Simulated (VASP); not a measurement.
# CoO with r2SCAN + rVV10: from relaxation to properties, part 7 of 9

Wanted: the relaxed cell of CoO and its properties. The start is a cell from a database of measured crystal structures.

VASP 6.6.1, plane waves and PAW; the level of theory is named at each step.

Still holding for the runs below: The magnetic order is the lowest of the few collinear ones that converged above; longer or canted patterns were not tried. The cell is doubled for it, so bands and modes from the zone boundary of the chemical cell fold onto Γ and the labels are those of the larger cell.

So far, gap on the k-mesh (eV): step 5 (magnetic order: antiferromagnetic, q = (1/2, 0, 0)) 0.845; step 7 (relaxing cell and atoms (r2SCAN + rVV10)) 0.819; step 8 (second relaxation) 0.818.

**10. Band structure (r2SCAN + rVV10)**

Level of this step: r2SCAN with rVV10, spin-polarised from an antiferromagnetic start; plane waves and PAW (Co, O) (VASP).

The mesh alone shows little of the dispersion and can miss band extrema, so KPOINTS_OPT adds a path through the symmetry points after the self-consistent cycle.

File INCAR:

```
SYSTEM = CoO
PREC = Accurate
ENCUT = 520
EDIFF = 1E-06
NELM = 100
ISMEAR = 0
SIGMA = 0.05
LREAL = .FALSE.
ALGO = Normal
METAGGA = R2SCAN
LUSE_VDW = .TRUE.
IVDW_NL = 2
BPARAM = 11.95
CPARAM = 0.0093
LASPH = .TRUE.
NBANDS = 31
ISPIN = 2
MAGMOM = 2.579 -2.579 0 0
LMAXMIX = 4
LORBIT = 11
LWAVE = .FALSE.
LCHARG = .FALSE.
KPAR = 4
```

File POSCAR:

```
CoO
1.0
   -2.9872457831      2.9711562216      4.2124756319
    1.4936228916     -1.4904548152      2.1088651025
    1.4936228916      1.4904548152     -2.1088651025
Co O
2 2
Direct
    0.0000000000      0.0000000000      0.0000000000
    0.5000000000      0.0000000000      0.0000000000
    0.2500000000      0.5000000000      0.0000000000
    0.7500000000      0.5000000000      0.0000000000
```

File KPOINTS:

```
Automatic mesh
0
Gamma
10 10 10
0 0 0
```

File KPOINTS_OPT:

```
Line mode
16
Line-mode
Reciprocal
  0.00000000   0.00000000   0.00000000 GAMMA
  1.00000000   0.50000000  -0.50000000 Y

  1.00000000   0.50000000  -0.50000000 Y
  1.12423022   0.43752494  -0.43752494 F

  1.12423022   0.43752494  -0.43752494 F
  0.50000000   0.50000000  -0.50000000 L

  0.50000000   0.50000000  -0.50000000 L
  0.12520171   0.68739914  -0.31260086 I

 -1.12520171   0.31260086   0.31260086 I1
 -0.50000000   0.00000000   0.00000000 Z

 -0.50000000   0.00000000   0.00000000 Z
 -0.12423022   0.56247506  -0.56247506 F1

  1.00000000   0.50000000  -0.50000000 Y
  0.75112895   0.62443553  -0.37556447 X1

 -0.75112895   0.37556447   0.37556447 X
  0.00000000   0.00000000   0.00000000 GAMMA

  0.00000000   0.00000000   0.00000000 GAMMA
  0.00000000   0.50000000   0.00000000 N

 -0.50000000   0.50000000   0.00000000 M
  0.00000000   0.00000000   0.00000000 GAMMA
```

PAW data sets: Co and O (PBE family, release 64).

Command:

```
mpirun -np 4 vasp_std
```

The log of the run:

```text
[... set-up lines as in an earlier step ...]
 entering main loop
       N       E                     dE             d eps       ncg     rms          rms(c)
Total rVV10 correction in eV:      0.7098232    33.1235526
Total rVV10 correction in eV:      0.7098232    33.1235526
Total rVV10 correction in eV:      0.7098232    33.1235526
Total rVV10 correction in eV:      0.7098232    33.1235526
DAV:   1     0.226684801705E+03    0.22668E+03   -0.13305E+04 36039   0.123E+03
DAV:   2    -0.287413215987E+02   -0.25543E+03   -0.22591E+03 36372   0.303E+02
DAV:   3    -0.529735947778E+02   -0.24232E+02   -0.22717E+02 40295   0.102E+02
DAV:   4    -0.534581318978E+02   -0.48454E+00   -0.48301E+00 40380   0.144E+01
DAV:   5    -0.534779081246E+02   -0.19776E-01   -0.19771E-01 52308   0.265E+00    0.233E+01
Total rVV10 correction in eV:      0.7040589    33.1235529
Total rVV10 correction in eV:      0.7040589    33.1235529
Total rVV10 correction in eV:      0.7040589    33.1235529
Total rVV10 correction in eV:      0.7040589    33.1235529
DAV:   6    -0.432665045070E+02    0.10211E+02   -0.24371E+01 45374   0.875E+01    0.303E+01
Total rVV10 correction in eV:      0.7125047    33.1235523
Total rVV10 correction in eV:      0.7125047    33.1235523
Total rVV10 correction in eV:      0.7125047    33.1235523
Total rVV10 correction in eV:      0.7125047    33.1235523
DAV:   7    -0.414977060605E+02    0.17688E+01   -0.15281E+01 42747   0.591E+01    0.124E+01
Total rVV10 correction in eV:      0.7233095    33.1235526
Total rVV10 correction in eV:      0.7233095    33.1235526
Total rVV10 correction in eV:      0.7233095    33.1235526
Total rVV10 correction in eV:      0.7233095    33.1235526
DAV:   8    -0.415692225266E+02   -0.71516E-01   -0.10333E+00 40819   0.710E+00    0.646E+00
Total rVV10 correction in eV:      0.7325547    33.1235526
Total rVV10 correction in eV:      0.7325547    33.1235526
Total rVV10 correction in eV:      0.7325547    33.1235526
Total rVV10 correction in eV:      0.7325547    33.1235526
DAV:   9    -0.419379292472E+02   -0.36871E+00   -0.21223E+00 50026   0.931E+00    0.290E+00
Total rVV10 correction in eV:      0.7310422    33.1235526
Total rVV10 correction in eV:      0.7310422    33.1235526
Total rVV10 correction in eV:      0.7310422    33.1235526
Total rVV10 correction in eV:      0.7310422    33.1235526
DAV:  10    -0.419950577510E+02   -0.57129E-01   -0.10753E-01 49566   0.411E+00    0.191E+00
Total rVV10 correction in eV:      0.7315461    33.1235526
Total rVV10 correction in eV:      0.7315461    33.1235526
Total rVV10 correction in eV:      0.7315461    33.1235526
Total rVV10 correction in eV:      0.7315461    33.1235526
DAV:  11    -0.420698143073E+02   -0.74757E-01   -0.40754E-02 50062   0.344E+00    0.991E-01
Total rVV10 correction in eV:      0.7333809    33.1235526
Total rVV10 correction in eV:      0.7333809    33.1235526
Total rVV10 correction in eV:      0.7333809    33.1235526
Total rVV10 correction in eV:      0.7333809    33.1235526
DAV:  12    -0.420845199259E+02   -0.14706E-01   -0.10673E-02 51993   0.104E+00    0.609E-01
Total rVV10 correction in eV:      0.7332049    33.1235526
Total rVV10 correction in eV:      0.7332049    33.1235526
Total rVV10 correction in eV:      0.7332049    33.1235526
Total rVV10 correction in eV:      0.7332049    33.1235526
DAV:  13    -0.420912781794E+02   -0.67583E-02   -0.45007E-03 46946   0.675E-01    0.335E-01
Total rVV10 correction in eV:      0.7336144    33.1235526
Total rVV10 correction in eV:      0.7336144    33.1235526
Total rVV10 correction in eV:      0.7336144    33.1235526
Total rVV10 correction in eV:      0.7336144    33.1235526
DAV:  14    -0.420928790705E+02   -0.16009E-02   -0.17571E-03 49607   0.312E-01    0.709E-02
Total rVV10 correction in eV:      0.7337560    33.1235526
Total rVV10 correction in eV:      0.7337560    33.1235526
Total rVV10 correction in eV:      0.7337560    33.1235526
Total rVV10 correction in eV:      0.7337560    33.1235526
DAV:  15    -0.420929628251E+02   -0.83755E-04   -0.11157E-04 45264   0.112E-01    0.286E-02
Total rVV10 correction in eV:      0.7337280    33.1235526
Total rVV10 correction in eV:      0.7337280    33.1235526
Total rVV10 correction in eV:      0.7337280    33.1235526
Total rVV10 correction in eV:      0.7337280    33.1235526
DAV:  16    -0.420929688218E+02   -0.59967E-05   -0.13940E-05 46498   0.393E-02    0.165E-02
Total rVV10 correction in eV:      0.7337055    33.1235526
Total rVV10 correction in eV:      0.7337055    33.1235526
Total rVV10 correction in eV:      0.7337055    33.1235526
Total rVV10 correction in eV:      0.7337055    33.1235526
DAV:  17    -0.420929696985E+02   -0.87670E-06   -0.27192E-06 34760   0.192E-02
Total rVV10 correction in eV:      0.7337301    33.1235526
Total rVV10 correction in eV:      0.7337301    33.1235526
Total rVV10 correction in eV:      0.7337301    33.1235526
Total rVV10 correction in eV:      0.7337301    33.1235526
Total rVV10 correction in eV:      0.7337132    33.1235526
Total rVV10 correction in eV:      0.7337132    33.1235526
Total rVV10 correction in eV:      0.7337132    33.1235526
Total rVV10 correction in eV:      0.7337132    33.1235526
   1 F= -.42092970E+02 E0= -.42092970E+02  d E =-.647223E-16  mag=     0.0000
 Start KPOINTS_OPT (optional k-point list driver)
k-point batch [1-160\160]
       N       E                     dE             ncg
DAV:   1     0.597565790359E+05   -0.97156E+05    20397
DAV:   2     0.205863339034E+05   -0.39170E+05    20575
DAV:   3     0.168617879292E+05   -0.37245E+04    22721
DAV:   4     0.167880392146E+05   -0.73749E+02    23610
DAV:   5     0.167851094746E+05   -0.29297E+01    30054
DAV:   6     0.167850533654E+05   -0.56109E-01    24868
DAV:   7     0.167850526521E+05   -0.71330E-03    29743
DAV:   8     0.167850526457E+05   -0.63846E-05    17789
DAV:   9     0.167850526451E+05   -0.63176E-06    15494
```

The job ended after 6.3 min (4 MPI ranks of Intel Xeon 6975P-C (Granite Rapids), shared host; peak memory 3.5 GiB; 22 min of CPU time).

OUTCAR, selected parts (step 10):

```text
   k-points           NKPTS =    282   k-points in BZ     NKDIM =    282   number of bands    NBANDS=     31

   NELECT =      30.0000    total number of electrons

 E-fermi :   8.3706

 spin component 1
 k-point     1 :       0.0000    0.0000    0.0000
  band No.  band energies     occupation
    ...
     11       5.4206      1.00000
     12       6.1749      1.00000
     13       6.1768      1.00000
     14       7.1902      1.00000
     15       7.1948      1.00000
     16       9.1646      0.00000
     17      10.1080      0.00000
     18      11.0374      0.00000
     19      11.0430      0.00000
     20      13.9523      0.00000
    ...

 k-point     2 :       0.1000    0.0000   -0.0000
  band No.  band energies     occupation
    ...
     11       5.4298      1.00000
     12       6.3275      1.00000
     13       6.3297      1.00000
     14       7.1785      1.00000
     15       7.1831      1.00000
     16       9.1429      0.00000
     17      10.2971      0.00000
     18      11.0104      0.00000
     19      11.0159      0.00000
     20      13.9551      0.00000
    ...

  Total        0.0108421      0.0399504      0.0241042      0.0000000     -0.0198289      0.0000000
  in kB        0.4635601      1.7081075      1.0305913      0.0000000     -0.8477968      0.0000000
  external PRESSURE =       1.0674196 kB  Pullay stress =       0.0000000 kB

 POSITION                                       TOTAL-FORCE (eV/Angst)
 -----------------------------------------------------------------------------------
      0.00000      0.00000      0.00000        -0.000000      0.000000      0.000000
     -1.49362      1.48558      2.10624         0.000000     -0.000000      0.000000
      0.00000     -0.00244      2.10755         0.000000     -0.000000     -0.000000
     -1.49362      1.48314      4.21379        -0.000000     -0.000000     -0.000000
 -----------------------------------------------------------------------------------
    total drift:                                0.000000      0.000000     -0.000000

  FREE ENERGIE OF THE ION-ELECTRON SYSTEM (eV)
  ---------------------------------------------------
  free  energy   TOTEN  =       -42.0929696985 eV

  energy  without entropy=      -42.0929696985  energy(sigma->0) =      -42.09296970

[... 9 parts as in an earlier step ...]

[... 8 further parts left out ...]
```

Within 0.02 Å the cell has space group Fm-3m; at a tight tolerance the distortion that goes with the magnetic order makes it C2/m. The path was typed for another setting of this lattice: F, F1, X, X1 and Y lie outside the first zone, so these labels don't mark the standard points and true extrema may be missed.

Numbers from this step:

- SCF cycles: 17
- bands: 31
- Fermi energy: 8.371 eV
- pressure: 0.1067 GPa
- least gap on mesh and path: 0.8177 eV
- least direct gap on mesh and path: 1.377 eV

Both spin channels agree. Electronic bands along the path, in eV, zero at the valence-band top; v1 is the highest filled band, c1 the lowest empty one:

| point | v4 | v3 | v2 | v1 | c1 | c2 | c3 | c4 |
| --- | --- | --- | --- | --- | --- | --- | --- | --- |
| Γ | -1.93 | -1.93 | -0.92 | -0.91 | 1.06 | 2.00 | 2.93 | 2.94 |
| Y | -1.55 | -1.38 | -0.71 | 0.00 | 1.39 | 2.97 | 3.15 | 5.94 |
| F | -1.41 | -1.36 | -0.85 | -0.03 | 1.36 | 2.80 | 3.07 | 6.16 |
| L | -1.47 | -1.05 | -1.03 | -0.15 | 1.37 | 2.62 | 2.73 | 8.00 |
| I | -1.56 | -1.25 | -0.45 | -0.26 | 1.25 | 2.69 | 2.73 | 9.05 |
| jump to I1 | -1.56 | -1.25 | -0.45 | -0.26 | 1.25 | 2.69 | 2.73 | 9.05 |
| Z | -1.05 | -1.04 | -0.90 | -0.90 | 0.82 | 2.63 | 2.63 | 4.55 |
| F1 | -1.41 | -1.36 | -0.85 | -0.03 | 1.36 | 2.80 | 3.07 | 6.16 |
| jump to Y | -1.55 | -1.38 | -0.71 | 0.00 | 1.39 | 2.97 | 3.15 | 5.94 |
| X1 | -1.49 | -1.27 | -0.50 | -0.20 | 1.27 | 2.61 | 2.86 | 8.35 |
| jump to X | -1.49 | -1.27 | -0.50 | -0.20 | 1.27 | 2.61 | 2.86 | 8.35 |
| Γ | -1.93 | -1.93 | -0.92 | -0.91 | 1.06 | 2.00 | 2.93 | 2.94 |
| N | -1.55 | -1.38 | -0.71 | 0.00 | 1.38 | 2.96 | 3.15 | 5.96 |
| jump to M | -1.47 | -1.05 | -1.03 | -0.15 | 1.36 | 2.61 | 2.73 | 8.01 |
| Γ | -1.93 | -1.93 | -0.92 | -0.91 | 1.06 | 2.00 | 2.93 | 2.94 |

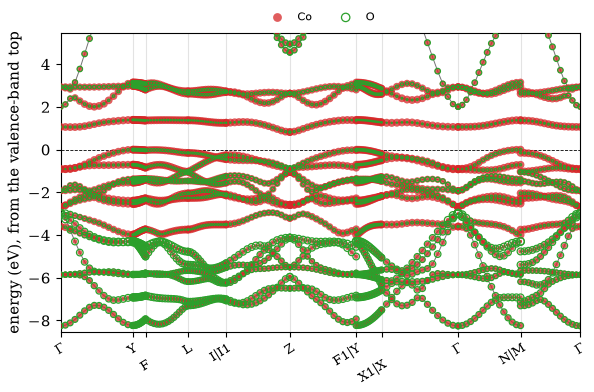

Electronic bands along the path; dots are coloured as in the legend, and their area grows with the weight.

The path finds the gap of the mesh within 0.02 eV, so the mesh comes close to both band edges.

[end of part 7 of 9]

[Lines on the potential files, build, host, timing and source positions are cut from VASP's logs without a mark.]

[Logs are printed without paths, hosts, clocks, repeated set-up lines and the standing remarks that a program may print on its own settings, such as how far it seeks lower states.]

[Hosts, paths, dates, database ids (printed as entryN), source tags and the programs' standing remarks are cut or masked in the printed files.]

[A measured line is paired with the nearest computed mode of its activity, which favours agreement.]

[In band tables of VASP the shares of atoms and orbitals are scaled to a sum of 1 inside the atoms' spheres.]
